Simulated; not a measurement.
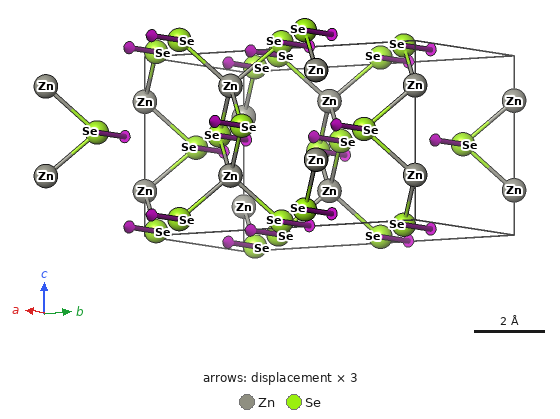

A relaxation of a crystal of ZnSe2 (built on the SiS2-72 type type). The starting structure is drawn; purple arrows show the displacements (the part carried along by the change of the cell is left out), 3 times their true length.

A ball-and-stick model of the conventional cell (2 times the calculation's cell), repeated 2 × 1 × 1 with one cell outlined, seen from a free direction. Lengths and directions refer to the drawn axes.

Computed with DFT, PBEsol, plane waves, PAW.

Input file:
```yaml
crystal:
  lattice:
    - [-2.69788751, 4.60844355, 2.60372102]
    - [2.69788751, -4.60844355, 2.60372102]
    - [2.69788751, 4.60844355, -2.60372102]
  atoms:
    - { symbol: Zn, position: [0.75, 0.75, 0.0] }
    - { symbol: Zn, position: [0.25, 0.25, 0.0] }
    - { symbol: Se, position: [0.88474514, 0.79856471, 0.68330985] }
    - { symbol: Se, position: [0.11525487, 0.20143529, 0.31669015] }
    - { symbol: Se, position: [0.61525487, 0.29856471, 0.91381958] }
    - { symbol: Se, position: [0.38474513, 0.70143529, 0.08618042] }
kpoints:
  mp_grid: { grid: [6, 6, 6] }
hamiltonian:
  xc: pbesol
scf:
  occupations: { method: fermi_dirac, width: 0.03 }
relax:
  f_tol: 0.01
  cell: {}
  max_steps: 120
output:
  write_density: true
  write_potential: true
  elf: true
  volumetric_format: npy
```

Command:
```bash
dft run input.yaml --threads 2 --pin off --max-ram 2211MiB --backend cpu --events-out ev --progress --plain --runs-dir out
```

Atoms of which element are displaced furthest, and by how much?

Answer. Selenium: up to 0.61 Å, against 0.00 Å for zinc.

What happened in the run?

Answer. The largest moves relative to the cell, 0.61 Å, are those of Se3, Se4, Se5 and Se6. Se5 goes along −a. Zn stays in place. The drawn cell changes as follows: a 5.396 → 4.344 Å (−19.5 %), b 9.217 → 8.838 Å (−4.1 %), c 5.207 → 6.786 Å (+30.3 %); the volume changes by +0.6 %. Near-neighbour distances that change, for instance: Se3–Se4 3.859 → 2.470 Å, Se3–Se4 (another image) 3.040 → 3.604 Å, Zn1–Se3 2.001 → 2.475 Å, Se3–Se5 3.667 → 3.214 Å. Among the angles between lasting bonds that change: Se3–Zn1–Se6 115.9° → 131.1°, Se3–Zn1–Se5 114.2° → 106.4°, Se3–Zn1–Se4 98.8° → 93.5°. The space group stays Ibam (No. 72). The energy falls by 2015 meV per atom in 15 accepted moves (18 points after the start). The largest force component goes from 8 to 0.0059 eV/Å. The pressure goes from 47.19 to 0.00 GPa. The line search rejected the trial step at point 12 of the run, counted from 0. The SCF was repeated twice at an unchanged geometry on a basis and grid sized afresh for the cell, which shifted the energy by 16.6 meV per atom at most. The run took 3.3 min on 2 threads of Arm Neoverse V2, on a shared host, peak memory 0.59 GiB.
